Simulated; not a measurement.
## Run report: Ga₂AsP, band-structure calculation (part 2 of 2)

The same run, continued: Ga₂AsP (8 atoms in the cell); DFT, PBE with spin-orbit coupling, plane waves, PAW; cutoff 420 eV, 6×4×6 k-mesh, Fermi–Dirac smearing of 0.02 eV. The structure was built on a prototype by a generator; it need not be a known phase. The geometry comes from this level: r2SCAN.

Geometry of the input (Å; fractional positions):
```
3.9317  0.0000  0.0000
0.0000  7.8625  0.0000
0.0000  0.0000  5.5515
P  0.0000  0.3789  0.0001
Ga 0.5000  0.3815  0.2419
P  0.5000  0.6211  0.5001
Ga 0.0000  0.6185  0.7419
As 0.0000  0.8715  -0.0002
Ga 0.5000  0.8681  0.2583
As 0.5000  0.1285  0.4998
Ga 0.0000  0.1319  0.7583
```

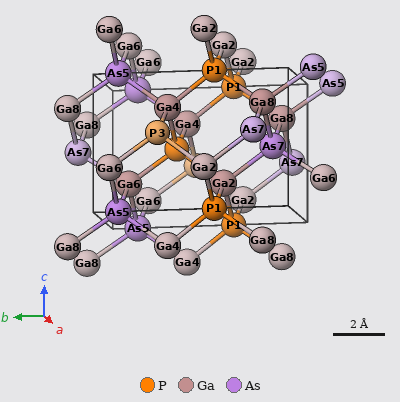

Figure 1. The input geometry (ball-and-stick view of the cell of the calculation, seen at an oblique angle; neighbours outside the cell are drawn fainter; atoms are numbered from 1 in the order of the input). An atom can appear more than once, as a periodic image.

What the program printed, continued:
```
  k-point 2: bands = ["-27.7428", "-27.7428", "-27.7426", "-27.7426", "-27.7391", "-27.7391", "-27.7389", "-27.7389", "-27.0189", "-27.0189", "-27.0186", "-27.0186", "-27.0129", "-27.0129", "-27.0127", "-27.0127", "-27.0107", "-27.0107", "-27.0105", "-27.0105", "-7.3195", "-7.3195", "-7.3057", "-7.3057", "-7.2948", "-7.2948", "-7.2873", "-7.2873", "-7.2516", "-7.2516", "-7.2365", "-7.2365", "-7.2235", "-7.2235", "-7.2170", "-7.2170", "-6.8859", "-6.8859", "-6.8695", "-6.8695", "-6.8383", "-6.8383", "-6.8312", "-6.8312", "-6.8152", "-6.8152", "-6.8093", "-6.8093", "-6.7980", "-6.7980", "-6.7886", "-6.7886", "-6.7577", "-6.7577", "-6.7528", "-6.7528", "-6.7377", "-6.7377", "-6.7351", "-6.7351", "-4.5081", "-4.5081", "-3.3589", "-3.3589", "-3.0771", "-3.0771", "-3.0167", "-3.0167", "1.2206", "1.2206", "1.2288", "1.2288", "2.4535", "2.4535", "5.1337", "5.1337", "5.3391", "5.3391", "5.3970", "5.3970", "5.8560", "5.8560", "5.9224", "5.9224", "6.2617", "6.2617", "6.5647", "6.5647", "6.6380", "6.6380", "6.8732", "6.8732", "9.2219", "9.2219", "9.4976", "9.4976", "9.6260", "9.6260", "10.3277", "10.3277", "10.3874", "10.3874", "11.0273", "11.0273"]
  k-point 47: bands = ["-27.7428", "-27.7428", "-27.7427", "-27.7427", "-27.7386", "-27.7386", "-27.7386", "-27.7386", "-27.0187", "-27.0187", "-27.0185", "-27.0185", "-27.0129", "-27.0129", "-27.0129", "-27.0129", "-27.0100", "-27.0100", "-27.0100", "-27.0100", "-7.3369", "-7.3369", "-7.3131", "-7.3131", "-7.2922", "-7.2922", "-7.2840", "-7.2840", "-7.2506", "-7.2506", "-7.2357", "-7.2357", "-7.2141", "-7.2141", "-7.2140", "-7.2140", "-6.9108", "-6.9108", "-6.8788", "-6.8788", "-6.8357", "-6.8357", "-6.8217", "-6.8217", "-6.8200", "-6.8200", "-6.8021", "-6.8021", "-6.7985", "-6.7985", "-6.7784", "-6.7784", "-6.7662", "-6.7662", "-6.7486", "-6.7486", "-6.7403", "-6.7403", "-6.7297", "-6.7297", "-2.8096", "-2.8096", "-2.8083", "-2.8083", "-2.5425", "-2.5425", "-2.5407", "-2.5407", "1.1015", "1.1015", "1.1034", "1.1034", "1.2904", "1.2904", "1.3094", "1.3094", "4.3240", "4.3240", "4.3253", "4.3253", "4.5207", "4.5207", "4.5334", "4.5334", "5.5997", "5.5997", "5.6197", "5.6197", "5.8143", "5.8143", "5.8301", "5.8301", "10.7410", "10.7410", "10.7452", "10.7452", "10.9804", "10.9804", "11.0298", "11.0298", "11.7746", "11.7746", "11.7901", "11.7901"]
```

File rho_z.tsv:
```
# z_ang	rho[e/angstrom^3]	m_x[e/angstrom^3]	m_y[e/angstrom^3]	m_z[e/angstrom^3]	m_norm[e/angstrom^3]
# format = dft-planar-average/11
# lattice	3.931657012	0.000000000	0.000000000
# lattice	0.000000000	7.862537798	0.000000000
# lattice	0.000000000	0.000000000	5.551474650
# sites	8
# site	15	0.000000000	2.979355365	0.000369165
# site	31	1.965828506	2.999683785	1.342908296
# site	15	1.965828506	4.883182433	2.776106490
# site	31	0.000000000	4.862854013	4.118645621
# site	33	0.000000000	6.852538807	-0.001258902
# site	31	1.965828506	6.825791373	1.433718766
# site	33	1.965828506	1.009998991	2.774478423
# site	31	0.000000000	1.036746425	4.209456091
0.000000	6.945501e-1	0.000000e0	0.000000e0	0.000000e0	0.000000e0
0.138787	6.343601e-1	0.000000e0	0.000000e0	0.000000e0	0.000000e0
0.277574	4.998477e-1	0.000000e0	0.000000e0	0.000000e0	0.000000e0
0.416361	3.720209e-1	0.000000e0	0.000000e0	0.000000e0	0.000000e0
0.555147	2.950240e-1	0.000000e0	0.000000e0	0.000000e0	0.000000e0
0.693934	2.690267e-1	0.000000e0	0.000000e0	0.000000e0	0.000000e0
0.832721	2.929954e-1	0.000000e0	0.000000e0	0.000000e0	0.000000e0
0.971508	4.042305e-1	0.000000e0	0.000000e0	0.000000e0	0.000000e0
1.110295	6.584797e-1	0.000000e0	0.000000e0	0.000000e0	0.000000e0
1.249082	9.964165e-1	0.000000e0	0.000000e0	0.000000e0	0.000000e0
1.387869	1.166204e0	0.000000e0	0.000000e0	0.000000e0	0.000000e0
1.526656	9.984126e-1	0.000000e0	0.000000e0	0.000000e0	0.000000e0
1.665442	6.607361e-1	0.000000e0	0.000000e0	0.000000e0	0.000000e0
1.804229	4.057121e-1	0.000000e0	0.000000e0	0.000000e0	0.000000e0
1.943016	2.939294e-1	0.000000e0	0.000000e0	0.000000e0	0.000000e0
2.081803	2.699791e-1	0.000000e0	0.000000e0	0.000000e0	0.000000e0
2.220590	2.964933e-1	0.000000e0	0.000000e0	0.000000e0	0.000000e0
2.359377	3.743309e-1	0.000000e0	0.000000e0	0.000000e0	0.000000e0
2.498164	5.026824e-1	0.000000e0	0.000000e0	0.000000e0	0.000000e0
2.636950	6.364523e-1	0.000000e0	0.000000e0	0.000000e0	0.000000e0
2.775737	6.945501e-1	0.000000e0	0.000000e0	0.000000e0	0.000000e0
2.914524	6.343601e-1	0.000000e0	0.000000e0	0.000000e0	0.000000e0
3.053311	4.998477e-1	0.000000e0	0.000000e0	0.000000e0	0.000000e0
3.192098	3.720209e-1	0.000000e0	0.000000e0	0.000000e0	0.000000e0
3.330885	2.950240e-1	0.000000e0	0.000000e0	0.000000e0	0.000000e0
3.469672	2.690267e-1	0.000000e0	0.000000e0	0.000000e0	0.000000e0
3.608459	2.929954e-1	0.000000e0	0.000000e0	0.000000e0	0.000000e0
3.747245	4.042305e-1	0.000000e0	0.000000e0	0.000000e0	0.000000e0
3.886032	6.584797e-1	0.000000e0	0.000000e0	0.000000e0	0.000000e0
4.024819	9.964165e-1	0.000000e0	0.000000e0	0.000000e0	0.000000e0
4.163606	1.166204e0	0.000000e0	0.000000e0	0.000000e0	0.000000e0
4.302393	9.984126e-1	0.000000e0	0.000000e0	0.000000e0	0.000000e0
4.441180	6.607361e-1	0.000000e0	0.000000e0	0.000000e0	0.000000e0
4.579967	4.057121e-1	0.000000e0	0.000000e0	0.000000e0	0.000000e0
4.718753	2.939294e-1	0.000000e0	0.000000e0	0.000000e0	0.000000e0
4.857540	2.699791e-1	0.000000e0	0.000000e0	0.000000e0	0.000000e0
4.996327	2.964933e-1	0.000000e0	0.000000e0	0.000000e0	0.000000e0
5.135114	3.743309e-1	0.000000e0	0.000000e0	0.000000e0	0.000000e0
5.273901	5.026824e-1	0.000000e0	0.000000e0	0.000000e0	0.000000e0
5.412688	6.364523e-1	0.000000e0	0.000000e0	0.000000e0	0.000000e0
```

File v_z.tsv:
```
# z_ang	v_es[eV]	v_tot[eV]	b_x[eV]	b_y[eV]	b_z[eV]
# format = dft-planar-average/11
# xc	pbe
# density_cutoff_ev	1680
# datasets	P=:simpson_from_first_knot:soft	Ga=:simpson_from_first_knot:soft	As=:simpson_from_first_knot:soft
# lattice	3.931657012	0.000000000	0.000000000
# lattice	0.000000000	7.862537798	0.000000000
# lattice	0.000000000	0.000000000	5.551474650
# sites	8
# site	15	0.000000000	2.979355365	0.000369165
# site	31	1.965828506	2.999683785	1.342908296
# site	15	1.965828506	4.883182433	2.776106490
# site	31	0.000000000	4.862854013	4.118645621
# site	33	0.000000000	6.852538807	-0.001258902
# site	31	1.965828506	6.825791373	1.433718766
# site	33	1.965828506	1.009998991	2.774478423
# site	31	0.000000000	1.036746425	4.209456091
0.000000	4.543272e0	-5.038395e0	0.000000e0	0.000000e0	0.000000e0
0.138787	4.558342e0	-4.986495e0	0.000000e0	0.000000e0	0.000000e0
0.277574	4.628657e0	-4.815926e0	0.000000e0	0.000000e0	0.000000e0
0.416361	4.753185e0	-4.572874e0	0.000000e0	0.000000e0	0.000000e0
0.555147	4.866096e0	-4.373168e0	0.000000e0	0.000000e0	0.000000e0
0.693934	4.979446e0	-4.234569e0	0.000000e0	0.000000e0	0.000000e0
0.832721	5.113937e0	-4.141196e0	0.000000e0	0.000000e0	0.000000e0
0.971508	5.192010e0	-4.133586e0	0.000000e0	0.000000e0	0.000000e0
1.110295	5.170878e0	-4.218588e0	0.000000e0	0.000000e0	0.000000e0
1.249082	5.115637e0	-4.315823e0	0.000000e0	0.000000e0	0.000000e0
1.387869	5.093424e0	-4.352072e0	0.000000e0	0.000000e0	0.000000e0
1.526656	5.113786e0	-4.318185e0	0.000000e0	0.000000e0	0.000000e0
1.665442	5.166950e0	-4.223649e0	0.000000e0	0.000000e0	0.000000e0
1.804229	5.184932e0	-4.142490e0	0.000000e0	0.000000e0	0.000000e0
1.943016	5.105297e0	-4.152172e0	0.000000e0	0.000000e0	0.000000e0
2.081803	4.973392e0	-4.243362e0	0.000000e0	0.000000e0	0.000000e0
2.220590	4.865194e0	-4.377239e0	0.000000e0	0.000000e0	0.000000e0
2.359377	4.756910e0	-4.571695e0	0.000000e0	0.000000e0	0.000000e0
2.498164	4.633786e0	-4.811980e0	0.000000e0	0.000000e0	0.000000e0
2.636950	4.561669e0	-4.983487e0	0.000000e0	0.000000e0	0.000000e0
2.775737	4.543272e0	-5.038395e0	0.000000e0	0.000000e0	0.000000e0
2.914524	4.558342e0	-4.986495e0	0.000000e0	0.000000e0	0.000000e0
3.053311	4.628657e0	-4.815926e0	0.000000e0	0.000000e0	0.000000e0
3.192098	4.753185e0	-4.572874e0	0.000000e0	0.000000e0	0.000000e0
3.330885	4.866096e0	-4.373168e0	0.000000e0	0.000000e0	0.000000e0
3.469672	4.979446e0	-4.234569e0	0.000000e0	0.000000e0	0.000000e0
3.608459	5.113937e0	-4.141196e0	0.000000e0	0.000000e0	0.000000e0
3.747245	5.192010e0	-4.133586e0	0.000000e0	0.000000e0	0.000000e0
3.886032	5.170878e0	-4.218588e0	0.000000e0	0.000000e0	0.000000e0
4.024819	5.115637e0	-4.315823e0	0.000000e0	0.000000e0	0.000000e0
4.163606	5.093424e0	-4.352072e0	0.000000e0	0.000000e0	0.000000e0
4.302393	5.113786e0	-4.318185e0	0.000000e0	0.000000e0	0.000000e0
4.441180	5.166950e0	-4.223649e0	0.000000e0	0.000000e0	0.000000e0
4.579967	5.184932e0	-4.142490e0	0.000000e0	0.000000e0	0.000000e0
4.718753	5.105297e0	-4.152172e0	0.000000e0	0.000000e0	0.000000e0
4.857540	4.973392e0	-4.243362e0	0.000000e0	0.000000e0	0.000000e0
4.996327	4.865194e0	-4.377239e0	0.000000e0	0.000000e0	0.000000e0
5.135114	4.756910e0	-4.571695e0	0.000000e0	0.000000e0	0.000000e0
5.273901	4.633786e0	-4.811980e0	0.000000e0	0.000000e0	0.000000e0
5.412688	4.561669e0	-4.983487e0	0.000000e0	0.000000e0	0.000000e0
```

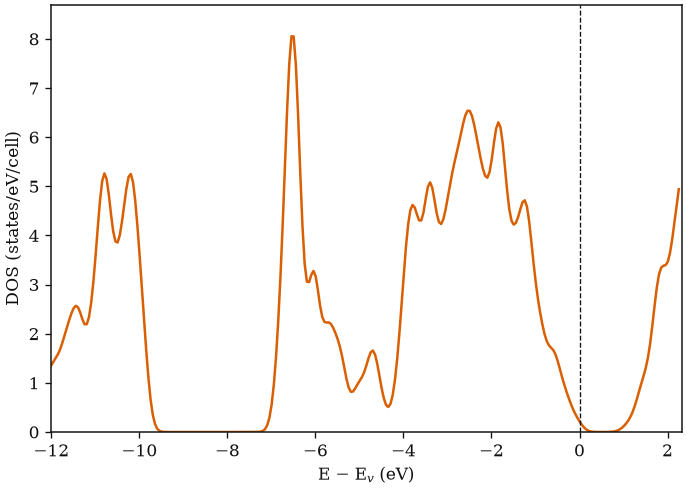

Figure 2. Density of states (the curve is built from the levels of the k mesh with Gaussians 0.3 eV wide, which also blur the band edges), with energies from the valence-band top. There is a gap of 1.01 eV on the k-point mesh. The curves stop near 1.8 eV above the Fermi level, where the computed bands end. Small ripples come from the finite k-point mesh.

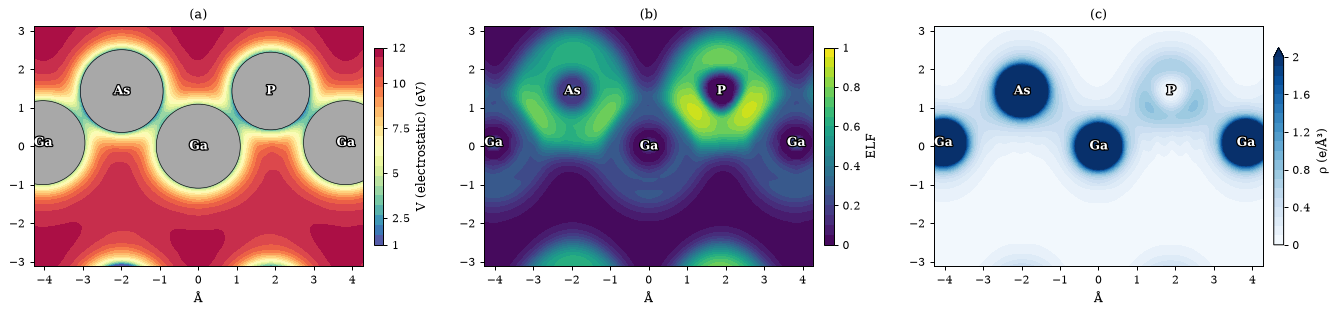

Figure 3. (a) electrostatic potential energy of an electron; (b) electron localisation function; (c) valence pseudo-density on the (100) plane of the conventional cell. Grey discs, where drawn, cover atomic cores. The section cuts through Ga, P and As sites. Ga–P (2.37 Å): the density is about 0.54 e/Å³ at the midpoint; the ELF is about 0.75 at the midpoint. Ga–As (2.45 Å): ρ at the midpoint is about 0.5 e/Å³; the ELF peaks at about 0.80 between the atoms, which marks localised, shared-pair bonding. Away from the nuclei the density in this plane falls to 0.01 e/Å³ at its lowest. Outside the cores the potential energy rises away from the atoms and is highest about 2.4 Å from the nearest atoms; outside the discs it spans about 10 eV, and its zero is arbitrary. The plotted fields are those of the smooth pseudo-waves, so they aren't physical inside the PAW spheres.

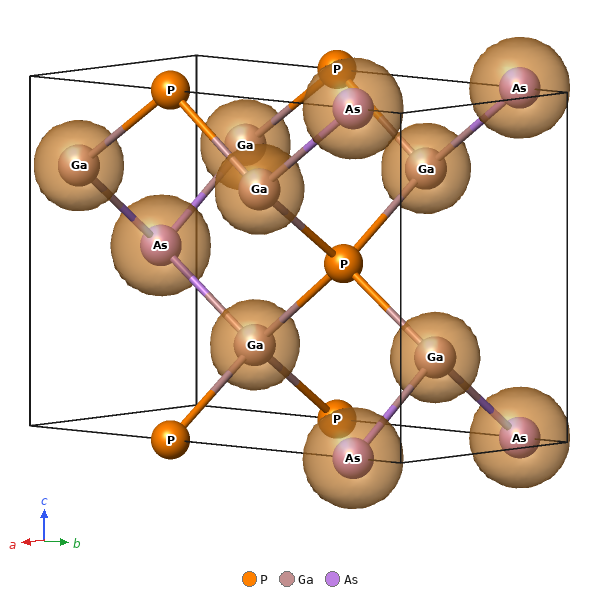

Figure 4. Isosurface of the valence charge density (pseudo) at 1 e/Å³ (orange), seen at an oblique angle. Sticks mark near contacts. The outline is the cell set on symmetry axes. At this value the density breaks into separate islands; it holds about 65 % of the electrons treated as valence (semicore included). It is pinched off along the Ga–P (2.36 Å) and Ga–As (2.43 Å) contacts. On the grid the lowest density along these lines, outside the cores, is 0.53 e/Å³ (Ga–P, 2.36 Å) and 0.49 e/Å³ (Ga–As, 2.43 Å).

Timing: the run behind this (8 atoms in its input) took 1.9 min of wall time on 4 threads of Arm Neoverse V2, with a peak memory of 2.5 GiB. Launch command: `dft run input.yaml --threads 4 --pin off --max-ram 6451MiB --backend cpu --events-out ev --progress --plain --runs-dir out`. The host was shared with other jobs. The program was a development build.
